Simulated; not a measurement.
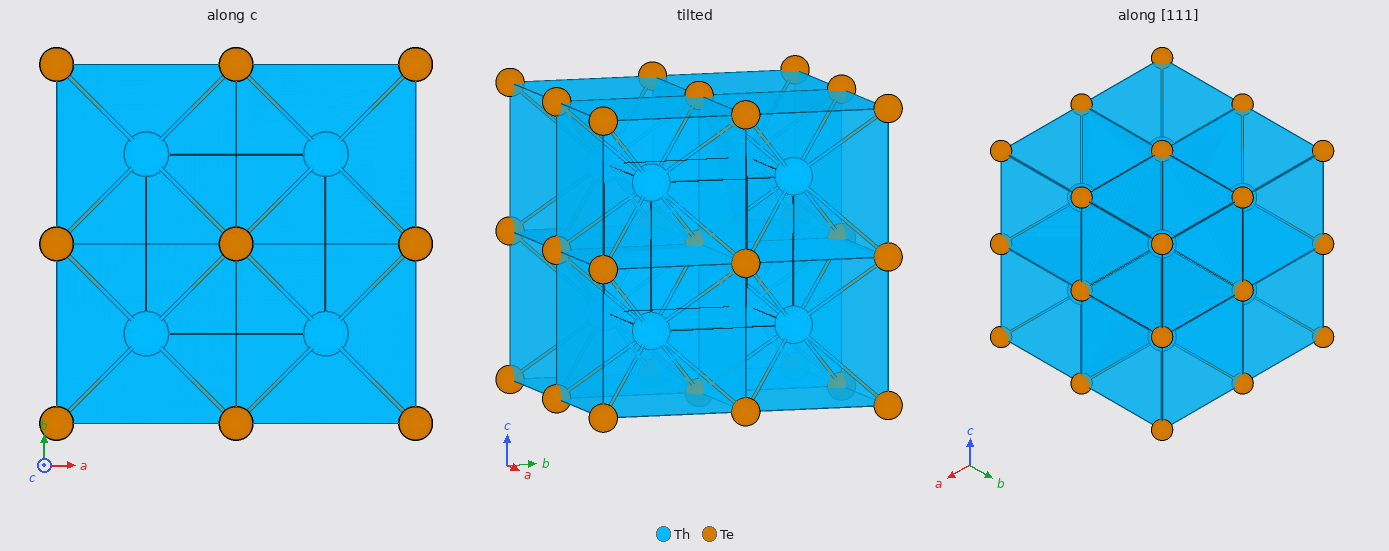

The image is a polyhedral drawing of a crystal, viewed along the c axis, slightly off an axis and along [111]. The edges of the conventional unit cell are marked. A few atoms beyond the faces are included. Cell: a = 3.825 Å, b = 3.825 Å, c = 3.825 Å, α = 90.00°, β = 90.00°, γ = 90.00°.

- The solid is ThTe.
- It takes space group Pm-3m (No. 221) on a primitive cubic lattice.
- The arrangement is known as caesium chloride (CsCl, B2) type.
- The cell comprises 1 formula unit: 1 Th, 1 Te.
- The polyhedra are ThTe8 cubes; they share corners, edges and faces.
- Each Th has eight Te in a cubic arrangement at about 3.3 Å. Each Te atom is coordinated by eight Th in a cubic arrangement at about 3.3 Å.
- The bonds build a three-dimensional framework.

It derives from a structure type known for this compound. The cell was then strained or its atoms displaced on purpose. A calculation with the program used it as input.

A run of the PBE single point behind this (2 atoms in its input) needed 0.82 s (wall time) on 2 threads (processor not recorded). Launch command: `dft run input.yaml --threads 2 --pin off --max-ram 2662MiB --backend cpu --events-out ev --progress --plain --runs-dir out`. The program was a development build.
